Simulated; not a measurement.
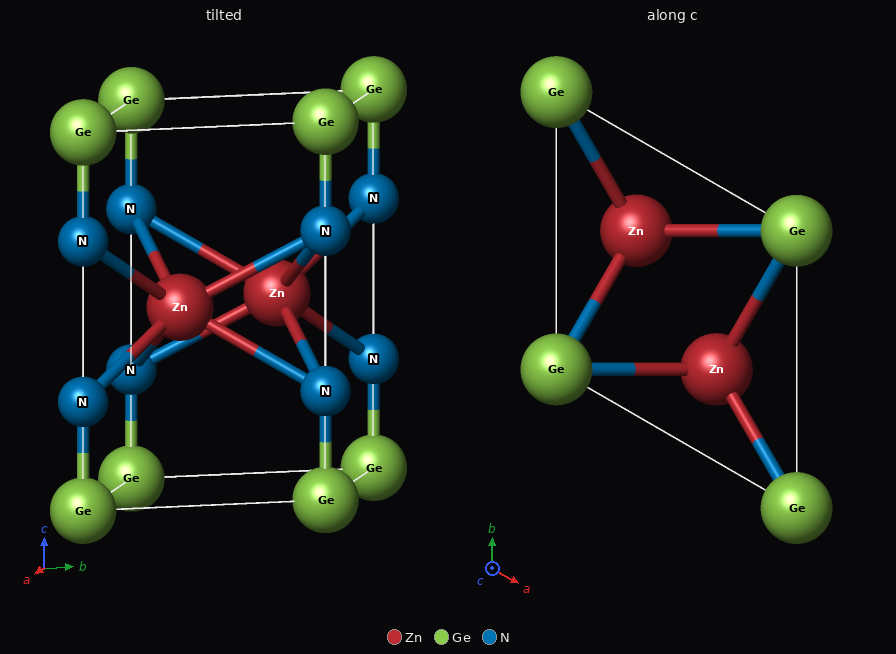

Shown here is a ball-and-stick view of the crystal, taken slightly off an axis and along the c axis. Thin lines show the conventional unit cell, with boundary atoms drawn in all their periodic places. Cell: a = 4.10 Å, b = 4.10 Å, c = 6.10 Å, α = 90.00°, β = 90.00°, γ = 120.00°.

Origin of the cell: a random cell made by a generator, so it need not be a real form of the compound. Earlier steps of the study, as a rule a relaxation of our own, may have changed the cell and positions, so they can lie some per cent off the listed ones. The program was used for an electronic-structure calculation on it.

### Characterise what is shown.

Its composition is Zn2GeN2. The atoms follow space group P6/mmm (No. 191); the Bravais lattice is primitive hexagonal. Content of the cell: 2 Zn, 1 Ge, 2 N (Z = 1).

The calculation used DFT PBE, scalar-relativistic, plane waves, PAW, with a plane-wave cutoff of 420 eV, the zone sampled with 12×12×6 points, Gaussian smearing of 0.1 eV, no spin polarisation.

### Is it conducting or gapped at this level?

No gap: in this calculation bands cross the Fermi level.

### State the Bader charges by element.

Zn +0.54 e; Ge +1.15 e; N -1.11 e.

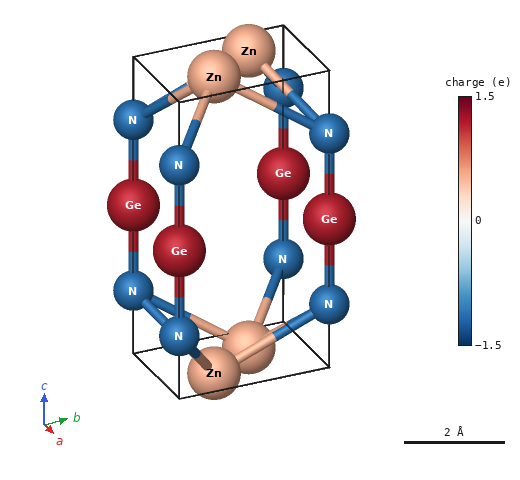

The atoms coloured by those charges. The run's cell of 5 atoms is drawn, so axes and origin can differ from the first picture.

### Is the structure in equilibrium?

Yes. All forces vanish to within 0.01 eV/Å. The pressure is 0.0 GPa, close to zero.

The PBE single point behind this (5 atoms in its input) needed 2.7 min on one thread of Intel Xeon at 2.5 GHz (Skylake/Cascade Lake), with a peak memory of 0.57 GiB. Launch command: `dft run input.yaml --threads 1 --pin off --max-ram 2560MiB --backend cpu --events-out ev --progress --plain --runs-dir out`. The host was shared, and the program was a development build.
